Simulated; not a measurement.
The calculation's input:

```
crystal:
  lattice:
    - [4.4339334933, 4.4339334933, 0.0]
    - [4.4339334933, -4.4339334933, 0.0]
    - [0.0, 0.0, -10.6135756498]
  atoms:
    - { symbol: Eu, position: [0.0, 0.5, 0.5], spin: 7.49 }
    - { symbol: Eu, position: [-0.0067162119, 0.0055974179, -0.001143055], spin: 7.49 }
    - { symbol: Eu, position: [0.5, 0.0, 0.5], spin: 7.49 }
    - { symbol: Eu, position: [0.5066489011, 0.4993506057, -0.0008242945], spin: 7.49 }
    - { symbol: Ga, position: [0.25, 0.25, 0.25] }
    - { symbol: Ga, position: [0.25, 0.75, 0.75] }
    - { symbol: Ga, position: [0.75, 0.75, 0.25] }
    - { symbol: Ga, position: [0.75, 0.25, 0.75] }
    - { symbol: Ga, position: [0.25, 0.75, 0.25] }
    - { symbol: Ga, position: [0.2348794478, 0.2438524075, 0.749161429] }
    - { symbol: Ga, position: [0.75, 0.25, 0.25] }
    - { symbol: Ga, position: [0.75, 0.75, 0.75] }
    - { symbol: Ga, position: [0.5, 0.5, 0.6171258205] }
    - { symbol: Ga, position: [0.5, 0.0, 0.1171258205] }
    - { symbol: Ga, position: [0.0, 0.0, 0.6171258205] }
    - { symbol: Ga, position: [0.0, 0.5, 0.1171258205] }
    - { symbol: Ga, position: [-0.0032346477, 0.4966793515, 0.8900647625] }
    - { symbol: Ga, position: [0.0, 0.0, 0.3828741795] }
    - { symbol: Ga, position: [0.4987377117, -0.0059617024, 0.8771053647] }
    - { symbol: Ga, position: [0.5, 0.5, 0.3828741795] }
    - { symbol: O, position: [0.2453446119, 0.2613666391, 0.9628775421] }
basis:
  ecutwfc: 420
  xc_grid: 2
kpoints:
  mp_grid: { grid: [4, 4, 2], shift: [0.5, 0.5, 0.5] }
hamiltonian:
  xc: pbe
scf:
  occupations: { method: gaussian, width: 0.05 }
  lower_state_search: "off"
output:
  forces: true
  stress: false
  eigenvalues: true
  populations: true
  hubbard: { sites: [{ species: Eu, l: f }] }
  write_density: true
  write_potential: true
  elf: true
  volumetric_format: npy
magnetization:
  spin_polarized: true
relax:
  adjacent_minimum: "off"
  f_tol: 0.03
  max_steps: 40
```

Command:

```sh
dft run input.yaml --threads 8 --pin off --max-ram 14336MiB --backend cpu --events-out ev --progress --plain --runs-dir out
```

The fields are those of the run's last geometry, not of the input's.

Built by placing these elements on a known structure type; no Hubbard U on the f states and no spin–orbit coupling; spin-polarised.

Level of theory: DFT PBE, scalar-relativistic, plane waves, PAW.

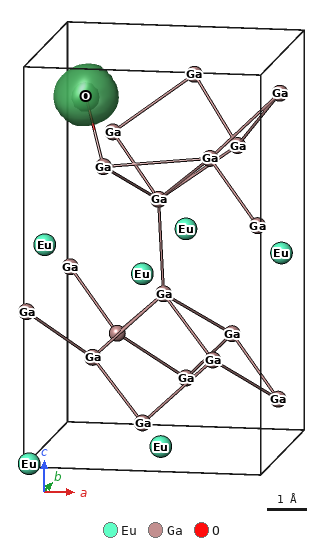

Eu₄Ga₁₆O (cell with a defect). Isosurface of the ELF at 0.7 (green), seen slightly off an axis. Core shells and regions of very low density are left out. Sticks mark near contacts.

In a PAW calculation such maps are meaningful between the atoms, not at the nuclei.

> What do the ELF domains correspond to?

The surface consists of one region wrapped around O (its valence shell), counted in one cell of 21 atoms. Regions shared between cells count once. Profiles from the grid: Ga–O (1.92 Å): the ELF peaks at about 0.80 in the valence shell of O, 0.6 Å from its nucleus, and is about 0.35 at the midpoint. Eu–O (2.42 Å): the ELF is about 0.15 at the midpoint: no shared electron pair shows on this line.

> Does the calculation make it a metal, or give it a gap?

It has no gap at the Fermi level at this level of theory.

Timing: the PBE relaxation behind this (21 atoms in its input) took 17 min on 8 threads of Arm Neoverse V2, with a peak memory of 4 GiB. The host was shared with other jobs. The program was a development build.
